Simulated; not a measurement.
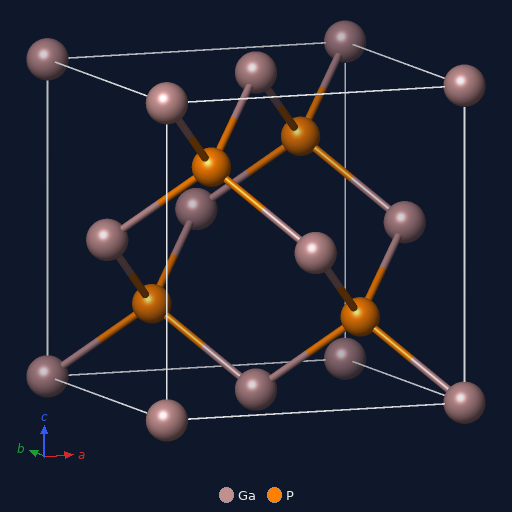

System: GaP, space group F-43m (No. 216) (cell built by us, not taken from a database). The picture shows the conventional cell.

Starting cell:
```xyz
2
Lattice="0.0000 2.6920 2.6920 2.6920 0.0000 2.6920 2.6920 2.6920 0.0000" Properties=species:S:1:pos:R:3 pbc="T T T"
Ga    0.0000    0.0000    0.0000
P     1.3460    1.3460    1.3460
```

Method: optical phonons of an insulator on the approach to the zone centre along x, y and z with the field of polar modes, imaginary frequencies are negative; plane waves with PAW datasets. Level: PBEsol, no spin polarisation.

- wave cutoff: 420 eV
- k mesh: 10×10×10
- occupations: fixed
- pressure: 2.7 GPa

Predict the polar optical modes, transverse and longitudinal, approaching the zone centre along x.

The transverse (TO, twofold) lines lie at 370.4 and the longitudinal (LO) ones at 401.4 cm⁻¹, the same along x, y and z by the cubic symmetry.

```tsv
at	frequency (cm⁻¹)	degeneracy	dipole strength ((D/Å)²/amu)
x	370.4	2	9.14
x	401.4	1	4.57
```

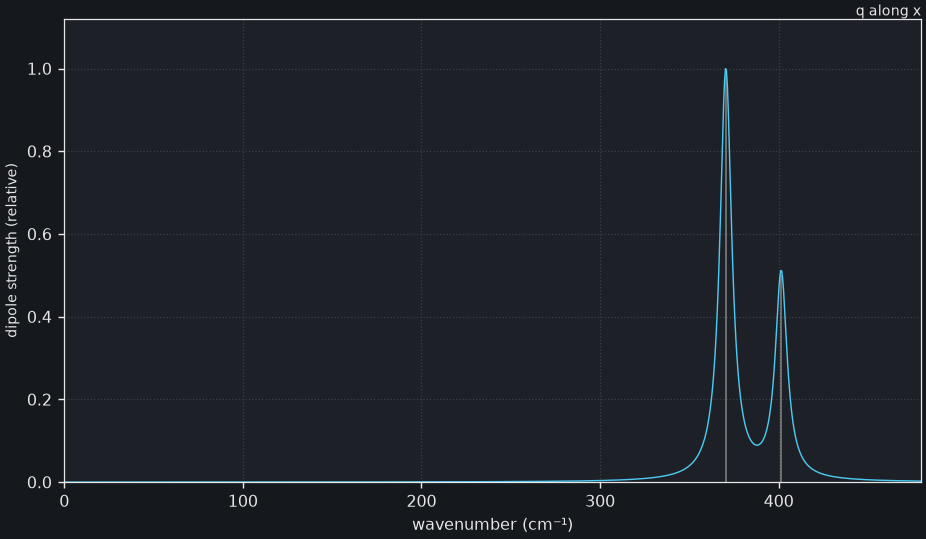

Lines are broadened by Lorentzians of 8 cm⁻¹ full width; the spectrum is scaled to its strongest line.

Keep in mind: response not fully shown to be converged on the k mesh.

The PBEsol phonon run behind this took 37 s on one thread of Intel Xeon 6975P-C (Granite Rapids), with a peak memory of 0.66 GiB. The command was `dft run input.yaml --threads 1 --pin off --max-ram 1228MiB --backend cpu --events-out ev --progress --plain --runs-dir out`. The host was shared, so the time is rough. The program was a development build.
